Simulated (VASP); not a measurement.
## Band-structure calculation of ZnO

- system: ZnO (2 atoms in the cell)
- method: DFT, r2SCAN, plane waves, PAW (VASP 6.6.1)

The structure was built on a prototype by a generator. The geometry comes from this level: r2SCAN (a point of a series of strains). It belongs to a series of runs on one base structure; here: hydrostatic strain -3.0%.

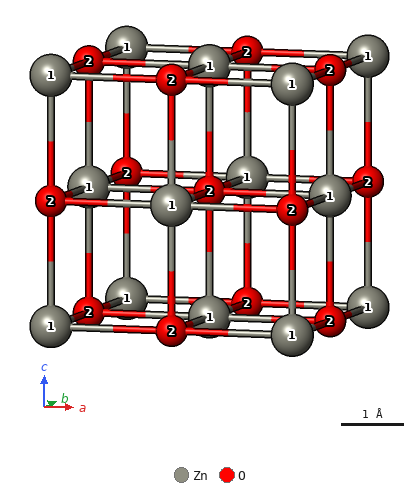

The input geometry (ball-and-stick view of the cell 4 times as large as that of the calculation, set on its symmetry axes, seen slightly off an axis; atoms are numbered from 1 in the order of the input). Near neighbours in the crystal (not all of them lie inside the picture): Zn has 6 O at 2.07 Å; O has 6 Zn at 2.07 Å.

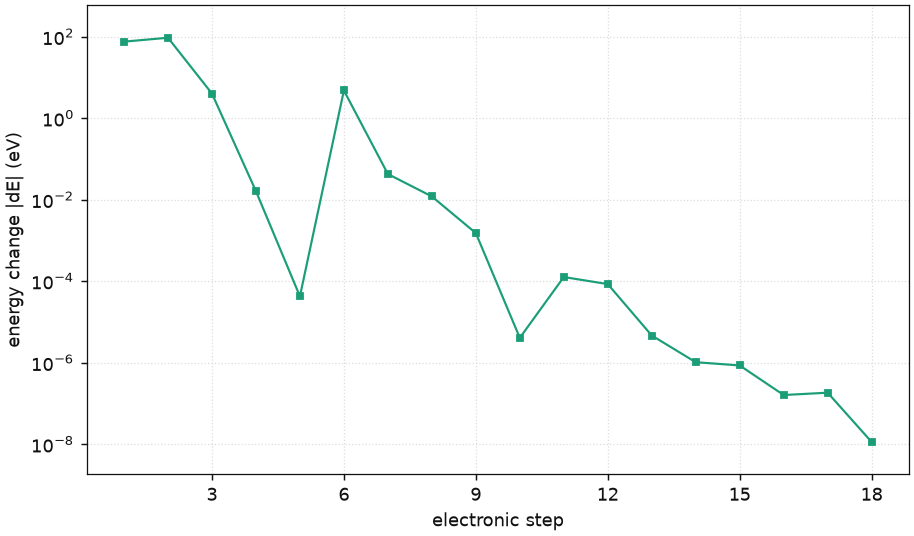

Convergence of the self-consistent field: energy change |dE| against the electronic step. It takes 18 electronic steps. The density is held fixed in the first few steps, and dE rises again when its update begins.

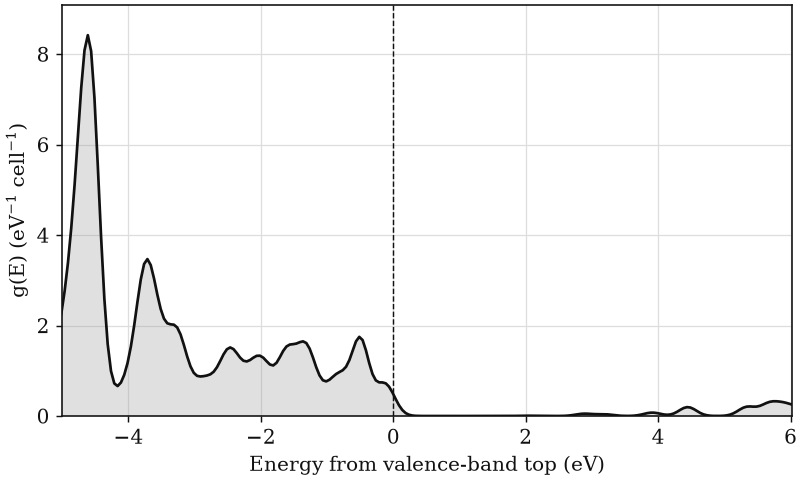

Density of states (the curve is built from the levels of the k mesh with Gaussians 0.3 eV wide, which also blur the band edges), with energies from the valence-band top. There is a gap of 2.02 eV on the k-point mesh. Small ripples come from the finite k-point mesh.

These pictures come from the run below.

INCAR:
```
ENCUT = 520.000000
SIGMA = 0.010000
EDIFF = 1.00e-07
ALGO = Normal
METAGGA = R2SCAN
PREC = Accurate
IBRION = -1
ISIF = 2
ISMEAR = 0
NBANDS = 16
NELM = 120
NSW = 0
LASPH = .TRUE.
LCHARG = .TRUE.
LELF = .TRUE.
LWAVE = .FALSE.
LREAL = .FALSE.
```

KPOINTS:
```
KPOINTS created by Atomic Simulation Environment
0
Gamma
10 10 10
0 0 0
```

KPOINTS_OPT:
```
special points
6
Reciprocal
0.0000000000 0.0000000000 0.0000000000 1
0.5000000000 0.0000000000 0.5000000000 1
0.6250000000 0.2500000000 0.6250000000 1
0.3750000000 0.3750000000 0.7500000000 1
0.5000000000 0.5000000000 0.5000000000 1
0.5000000000 0.2500000000 0.7500000000 1
```

POSCAR:
```
Zn O
 1.0000000000000000
     0.0000000000000000    2.0697572748000002    2.0697572748000002
     2.0697572748000002    0.0000000000000000    2.0697572748000002
     2.0697572748000002    2.0697572748000002    0.0000000000000000
 Zn  O
   1   1
Cartesian
  0.0000000000000000  0.0000000000000000  0.0000000000000000
  2.0697572748000006  2.0697572748000006  2.0697572748000006
```

Launch command:
```bash
mpirun -np 1 vasp_std
```

OSZICAR:
```
N       E                     dE             d eps       ncg     rms          rms(c)
DAV:   1     0.751526346576E+02    0.75153E+02   -0.99505E+03  1648   0.183E+03
DAV:   2    -0.185138091424E+02   -0.93666E+02   -0.85519E+02  1680   0.305E+02
DAV:   3    -0.225146073064E+02   -0.40008E+01   -0.39886E+01  1752   0.625E+01
DAV:   4    -0.225307236502E+02   -0.16116E-01   -0.16116E-01  1816   0.397E+00
DAV:   5    -0.225307658748E+02   -0.42225E-04   -0.42225E-04  1808   0.196E-01    0.108E+01
DAV:   6    -0.177715393673E+02    0.47592E+01   -0.16988E+00  1936   0.494E+01    0.819E+00
DAV:   7    -0.178139144408E+02   -0.42375E-01   -0.10126E+00  1728   0.130E+01    0.400E+00
DAV:   8    -0.178258502859E+02   -0.11936E-01   -0.31371E-02  2032   0.277E+00    0.167E+00
DAV:   9    -0.178273557069E+02   -0.15054E-02   -0.87544E-03  1960   0.133E+00    0.134E-01
DAV:  10    -0.178273597504E+02   -0.40435E-05   -0.93345E-04  1896   0.729E-01    0.481E-02
DAV:  11    -0.178274854126E+02   -0.12566E-03   -0.43784E-04  1840   0.252E-01    0.509E-02
DAV:  12    -0.178274011060E+02    0.84307E-04   -0.95314E-05  1816   0.133E-01    0.838E-03
DAV:  13    -0.178273964882E+02    0.46178E-05   -0.77937E-06  1584   0.270E-02    0.137E-03
DAV:  14    -0.178273975092E+02   -0.10210E-05   -0.94617E-08  1520   0.446E-03    0.692E-04
DAV:  15    -0.178273966592E+02    0.85005E-06   -0.29798E-08   856   0.487E-03    0.368E-04
DAV:  16    -0.178273964994E+02    0.15981E-06   -0.36033E-09   896   0.750E-04    0.168E-04
DAV:  17    -0.178273963169E+02    0.18242E-06   -0.66193E-10   832   0.509E-04    0.341E-05
DAV:  18    -0.178273963282E+02   -0.11250E-07   -0.30738E-10   832   0.209E-04
   1 F= -.17827396E+02 E0= -.17827396E+02  d E =-.410154E-84
       N       E                     dE             ncg
DAV:   1     0.118558054991E+04   -0.41849E+04      208
DAV:   2     0.645651502501E+03   -0.53993E+03      200
DAV:   3     0.623763208126E+03   -0.21888E+02      224
DAV:   4     0.623686052131E+03   -0.77156E-01      264
DAV:   5     0.623685897586E+03   -0.15454E-03      216
DAV:   6     0.623685896990E+03   -0.59600E-06      256
DAV:   7     0.623685896988E+03   -0.28012E-08      176
```

Parts of OUTCAR:
```
k-points           NKPTS =     47   k-points in BZ     NKDIM =     47   number of bands    NBANDS=     16

   NELECT =      18.0000    total number of electrons

   dimension x,y,z NGX =    24 NGY =   24 NGZ =   24
   dimension x,y,z NGXF=    48 NGYF=   48 NGZF=   48

  energy-cutoff  :      520.00
  volume of cell :       17.73
      direct lattice vectors                 reciprocal lattice vectors
     0.000000000  2.069757275  2.069757275    -0.241574220  0.241574220  0.241574220
     2.069757275  0.000000000  2.069757275     0.241574220 -0.241574220  0.241574220
     2.069757275  2.069757275  0.000000000     0.241574220  0.241574220 -0.241574220

 k-points in reciprocal lattice and weights: KPOINTS created by Atomic Simulation Env
   0.00000000  0.00000000  0.00000000       0.001
   0.10000000  0.00000000  0.00000000       0.008
   0.20000000  0.00000000  0.00000000       0.008
   0.30000000  0.00000000  0.00000000       0.008
   0.40000000  0.00000000  0.00000000       0.008
   0.50000000  0.00000000  0.00000000       0.004
   0.10000000  0.10000000  0.00000000       0.006
   0.20000000  0.10000000  0.00000000       0.024
   0.30000000  0.10000000  0.00000000       0.024
   0.40000000  0.10000000  0.00000000       0.024
   0.50000000  0.10000000  0.00000000       0.024
  -0.40000000  0.10000000  0.00000000       0.024
  -0.30000000  0.10000000  0.00000000       0.024
  -0.20000000  0.10000000  0.00000000       0.024
  -0.10000000  0.10000000  0.00000000       0.012
   0.20000000  0.20000000  0.00000000       0.006
   0.30000000  0.20000000  0.00000000       0.024
   0.40000000  0.20000000  0.00000000       0.024
   0.50000000  0.20000000  0.00000000       0.024
  -0.40000000  0.20000000  0.00000000       0.024
  -0.30000000  0.20000000  0.00000000       0.024
  -0.20000000  0.20000000  0.00000000       0.012
   0.30000000  0.30000000  0.00000000       0.006
   0.40000000  0.30000000  0.00000000       0.024
   0.50000000  0.30000000  0.00000000       0.024
  -0.40000000  0.30000000  0.00000000       0.024
  -0.30000000  0.30000000  0.00000000       0.012
   0.40000000  0.40000000  0.00000000       0.006
   0.50000000  0.40000000  0.00000000       0.024
  -0.40000000  0.40000000  0.00000000       0.012
   0.50000000  0.50000000  0.00000000       0.003
   0.30000000  0.20000000  0.10000000       0.024
   0.40000000  0.20000000  0.10000000       0.048
   0.50000000  0.20000000  0.10000000       0.048
  -0.40000000  0.20000000  0.10000000       0.024
   0.40000000  0.30000000  0.10000000       0.024
   0.50000000  0.30000000  0.10000000       0.048
  -0.40000000  0.30000000  0.10000000       0.048
  -0.30000000  0.30000000  0.10000000       0.048
  -0.20000000  0.30000000  0.10000000       0.024
   0.50000000  0.40000000  0.10000000       0.024
  -0.40000000  0.40000000  0.10000000       0.048
  -0.30000000  0.40000000  0.10000000       0.024
  -0.40000000  0.50000000  0.10000000       0.012
  -0.40000000  0.40000000  0.20000000       0.024
  -0.30000000  0.40000000  0.20000000       0.024
  -0.30000000  0.50000000  0.20000000       0.012

 E-fermi :   3.6213

 k-point     1 :       0.0000    0.0000    0.0000
  band No.  band energies     occupation
      1     -17.0662      2.00000
      2      -1.6246      2.00000
      3      -1.6245      2.00000
      4      -1.6245      2.00000
      5      -1.3973      2.00000
      6      -1.3973      2.00000
      7       1.6451      2.00000
      8       1.6451      2.00000
      9       1.6451      2.00000
     10       5.5048      0.00000
     11      22.8593      0.00000
     12      22.8593      0.00000
     13      22.8594      0.00000
     14      23.1250      0.00000
     15      25.6102      0.00000
     16      25.6104      0.00000

 k-point     2 :       0.1000    0.0000    0.0000
  band No.  band energies     occupation
      1     -16.9383      2.00000
      2      -1.7480      2.00000
      3      -1.6806      2.00000
      4      -1.6804      2.00000
      5      -1.5115      2.00000
      6      -1.5114      2.00000
      7       0.9212      2.00000
      8       1.8825      2.00000
      9       1.8825      2.00000
     10       6.3627      0.00000
     11      19.9678      0.00000
     12      22.4048      0.00000
     13      22.4049      0.00000
     14      24.3512      0.00000
     15      25.1812      0.00000
     16      25.1813      0.00000

 k-point     3 :       0.2000    0.0000    0.0000
  band No.  band energies     occupation
      1     -16.5843      2.00000
      2      -2.3436      2.00000
      3      -2.1051      2.00000
      4      -2.1050      2.00000
      5      -1.4273      2.00000
      6      -1.4272      2.00000
      7      -0.0112      2.00000
      8       2.4051      2.00000
      9       2.4051      2.00000
     10       7.8877      0.00000
     11      17.3040      0.00000
     12      20.8810      0.00000
     13      20.8813      0.00000
     14      24.3119      0.00000
     15      25.6970      0.00000
     16      25.6971      0.00000

 k-point     4 :       0.3000    0.0000    0.0000
  band No.  band energies     occupation
      1     -16.0988      2.00000
      2      -3.4714      2.00000
      3      -2.5523      2.00000
      4      -2.5522      2.00000
      5      -1.2820      2.00000
      6      -1.2819      2.00000
      7      -0.2966      2.00000
      8       2.9464      2.00000
      9       2.9464      2.00000
     10       9.1555      0.00000
     11      15.4311      0.00000
     12      19.2684      0.00000
     13      19.2687      0.00000
     14      24.3618      0.00000
     15      27.1999      0.00000
     16      27.2001      0.00000

 k-point     5 :       0.4000    0.0000    0.0000
  band No.  band energies     occupation
      1     -15.6538      2.00000
      2      -4.4735      2.00000
      3      -2.8613      2.00000
      4      -2.8613      2.00000
      5      -1.1599      2.00000
      6      -1.1598      2.00000
      7      -0.2817      2.00000
      8       3.3409      2.00000
      9       3.3409      2.00000
     10       9.7352      0.00000
     11      14.5751      0.00000
     12      18.1567      0.00000
     13      18.1570      0.00000
     14      24.6556      0.00000
     15      29.2188      0.00000
     16      29.2190      0.00000

 [... the levels of 41 k-points are left out ...]

 k-point    47 :      -0.3000    0.5000    0.2000
  band No.  band energies     occupation
      1     -15.2487      2.00000
      2      -2.8934      2.00000
      3      -2.6968      2.00000
      4      -2.6224      2.00000
      5      -0.9698      2.00000
      6      -0.7082      2.00000
      7      -0.4738      2.00000
      8      -0.1506      2.00000
      9       1.1830      2.00000
     10      11.4246      0.00000
     11      15.2916      0.00000
     12      15.4400      0.00000
     13      17.7701      0.00000
     14      24.9197      0.00000
     15      28.6967      0.00000
     16      34.9911      0.00000

  Total        2.6116744      2.6116744      2.6116744     -0.0000000      0.0000000     -0.0000000
  in kB      235.9616211    235.9616211    235.9616211     -0.0000000      0.0000000     -0.0000000
  external PRESSURE =     235.9616211 kB  Pullay stress =       0.0000000 kB

 POSITION                                       TOTAL-FORCE (eV/Angst)
 -----------------------------------------------------------------------------------
      0.00000      0.00000      0.00000        -0.000000     -0.000000     -0.000000
      2.06976      2.06976      2.06976         0.000000      0.000000      0.000000
 -----------------------------------------------------------------------------------
    total drift:                                0.000000     -0.000000     -0.000000

  FREE ENERGIE OF THE ION-ELECTRON SYSTEM (eV)
  ---------------------------------------------------
  free  energy   TOTEN  =       -17.8273963282 eV

  energy  without entropy=      -17.8273963282  energy(sigma->0) =      -17.82739633
```

Summary:

```csv
quantity,value
outcome,converged
space group (tolerance 0.01 Å),Fm-3m (225)
electrons treated,18
free energy,−17.8274 eV
Fermi energy,3.621 eV
band gap,2.02 eV
pressure,23.60 GPa
largest force (length of the vector),under 0.001 eV/Å
hardware,"1 CPU thread, shared host"
wall time,25 s
peak memory,0.15 GiB
```

The cell is under a pressure of 24 GPa at this level, so it is not at its volume of zero pressure.

Hardware: one MPI rank of Intel Xeon 6975P-C. The machine was shared with other jobs.
